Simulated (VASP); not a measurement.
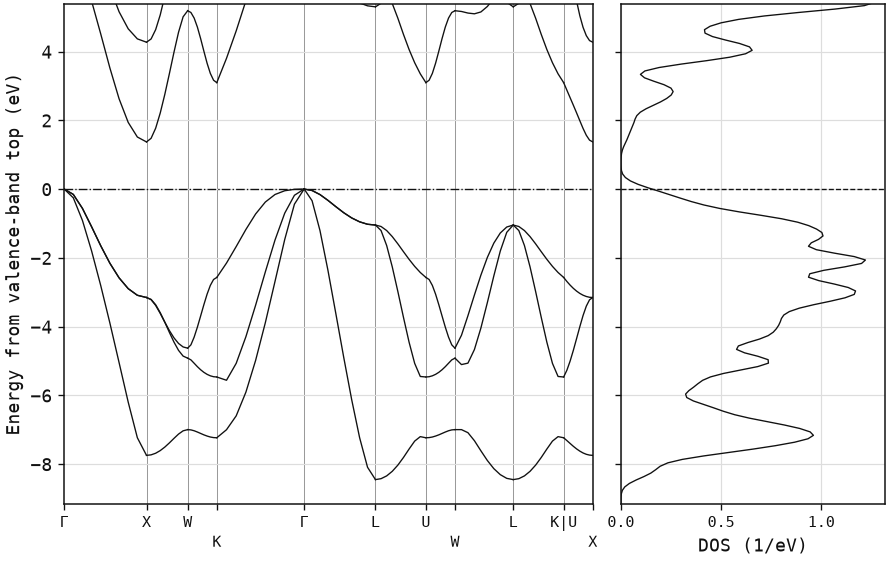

Band structure and density of states. Energies are counted from the top of the valence band. The DOS curve is built from the levels of the k mesh with Gaussians 0.55 eV wide, which also blur the band edges; ripples of that width can come from the mesh.

### What lattice type does the k path imply?

A face-centred cubic lattice: the path Γ–X–W–K–Γ–L–U–W–L–K|U–X runs through the special points of its Brillouin zone.

This input was run:

INCAR:
```
PREC     = Accurate       # precision mode
ENCUT    = 520            # plane-wave cutoff, eV
EDIFF    = 1E-6           # SCF threshold, eV
ISMEAR   = 0              # smearing method
SIGMA    = 0.02           # smearing width, eV
LREAL    = F              # projectors in reciprocal space
LASPH    = T              # aspherical terms in the spheres
NELM     = 80             # most SCF steps
ALGO     = Normal         # electronic algorithm
ISIF     = 2              # what is computed and relaxed
LWAVE    = F              # write WAVECAR
LCHARG   = F              # write CHGCAR
GGA      = PE             # functional
```

KPOINTS:
```
Automatic mesh
0
Gamma
  9 9 9
```

POSCAR:
```
SiC                                     
1.0
    0.0000000000      2.1897931864      2.1897931864
    2.1897931864     -0.0000000000      2.1897931864
    2.1897931864      2.1897931864      0.0000000000
  C               Si            
     1     1
Direct
     0.7500000000000000    0.7500000000000000    0.7500000000000000
     0.5000000000000000    0.5000000000000000    0.5000000000000000
```

KPOINTS_OPT:
```
path GXWKGLUWLK,UX
10
line-mode
reciprocal
 0.0000000000  0.0000000000  0.0000000000  G
 0.5000000000  0.0000000000  0.5000000000  X

 0.5000000000  0.0000000000  0.5000000000  X
 0.5000000000  0.2500000000  0.7500000000  W

 0.5000000000  0.2500000000  0.7500000000  W
 0.3750000000  0.3750000000  0.7500000000  K

 0.3750000000  0.3750000000  0.7500000000  K
 0.0000000000  0.0000000000  0.0000000000  G

 0.0000000000  0.0000000000  0.0000000000  G
 0.5000000000  0.5000000000  0.5000000000  L

 0.5000000000  0.5000000000  0.5000000000  L
 0.6250000000  0.2500000000  0.6250000000  U

 0.6250000000  0.2500000000  0.6250000000  U
 0.5000000000  0.2500000000  0.7500000000  W

 0.5000000000  0.2500000000  0.7500000000  W
 0.5000000000  0.5000000000  0.5000000000  L

 0.5000000000  0.5000000000  0.5000000000  L
 0.3750000000  0.3750000000  0.7500000000  K

 0.6250000000  0.2500000000  0.6250000000  U
 0.5000000000  0.0000000000  0.5000000000  X
```

System: zincblende SiC, space group F-43m, 2 atoms in the primitive cell.

Computed with VASP 6.6.1: PBE, VASP PAW PBE potentials, release 64 (C, Si), no spin polarisation, no spin-orbit coupling, 9×9×9 k mesh, 520 eV cutoff.

### What does the band structure say about the gap?

The bands leave a gap. The gap along this path is 1.37 eV and indirect, from the valence-band top at Γ to the conduction-band bottom at X; the smallest direct gap is 4.53 eV, at X.

### How many bands meet at the valence-band top?

Three bands meet at the valence-band top at Γ: it is triply degenerate (spin aside).

### What are the direct gaps at K, X and W?

The direct gaps are 5.67 eV at K, 4.53 eV at X and 9.82 eV at W.

LDA, GGA and most meta-GGA functionals understate gaps.

Time and hardware: the PBE band structure behind this (2 atoms in its input) needed 5.7 s (wall time) on one MPI rank of Intel Xeon Platinum 8488C (Sapphire Rapids). Command: `mpirun -np 1 vasp_std > vasp.out`. The host was shared with other jobs.
